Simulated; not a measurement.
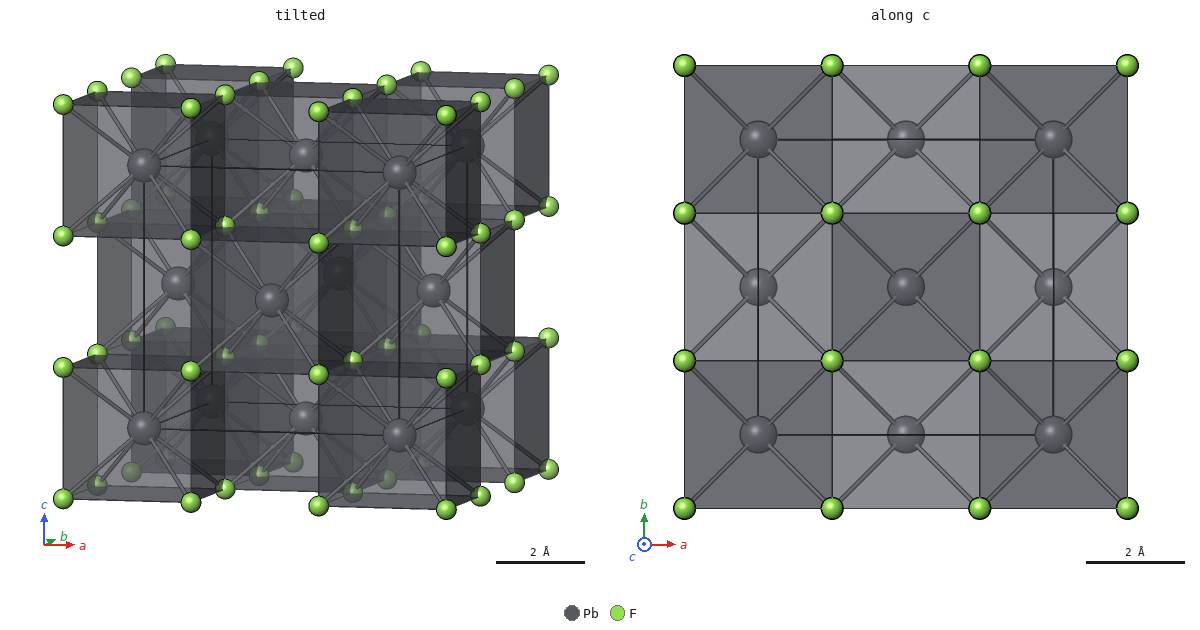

This polyhedral model is shown slightly off an axis and along the c axis. Thin lines show the conventional unit cell, with boundary atoms drawn in all their periodic places. A few atoms beyond the faces are included.

PbF2, fluorite (CaF₂ type), space group Fm-3m (No. 225), a = 6.034 Å, b = 6.034 Å, c = 6.034 Å, α = 90.00°, β = 90.00°, γ = 90.00°. Origin of the cell: a structure type filled with these elements by a generator (whether the compound takes this form wasn't checked). The cell was then strained or its atoms displaced on purpose. The program was used for an electronic-structure calculation on it.

This one geometry was computed with an electronic-structure code (DFT, plane waves, PAW) at three levels of theory: r2SCAN, PBE and HSE06. It was relaxed with r2SCAN and then strained.

Which level gives the highest pressure at this volume, and what does that say about its equilibrium volume?

Highest: PBE (-1.1 GPa), which points to the largest equilibrium volume. Lowest, with the smallest volume: r2SCAN (-3.8 GPa). Levels within 0.5 GPa of each other can't be told apart.

How does the band gap change with the level of theory?

PBE: a gap of 4.42 eV, indirect; r2SCAN: a gap of 4.94 eV, indirect; HSE06: a gap of 5.77 eV, indirect.

Collect the results in a table.

| level | cutoff (eV) | k-mesh of the run's cell | gap (eV) | pressure (GPa) |
| --- | --- | --- | --- | --- |
| r2SCAN | 500 | 8×8×8 | 4.94 | -3.8 |
| PBE | 420 | 8×8×8 | 4.42 | -1.1 |
| HSE06 | 420 | 6×6×6 | 5.77 | -2.6 |

Gaps are taken on the k-mesh, the band path or extra points of each run.

Wall-clock times with 3 atoms in the input: PBE single point, 1.5 s; r2SCAN single point, 3.5 s; HSE06 single point, 78 s. They ran on 4 threads of Arm Neoverse N1. Launch command: `dft run input.yaml --threads 4 --pin off --max-ram 3686MiB --backend cpu --events-out ev --progress --plain --runs-dir out`. Each time covers all that its run computed. The hosts were shared, and the program was a development build.
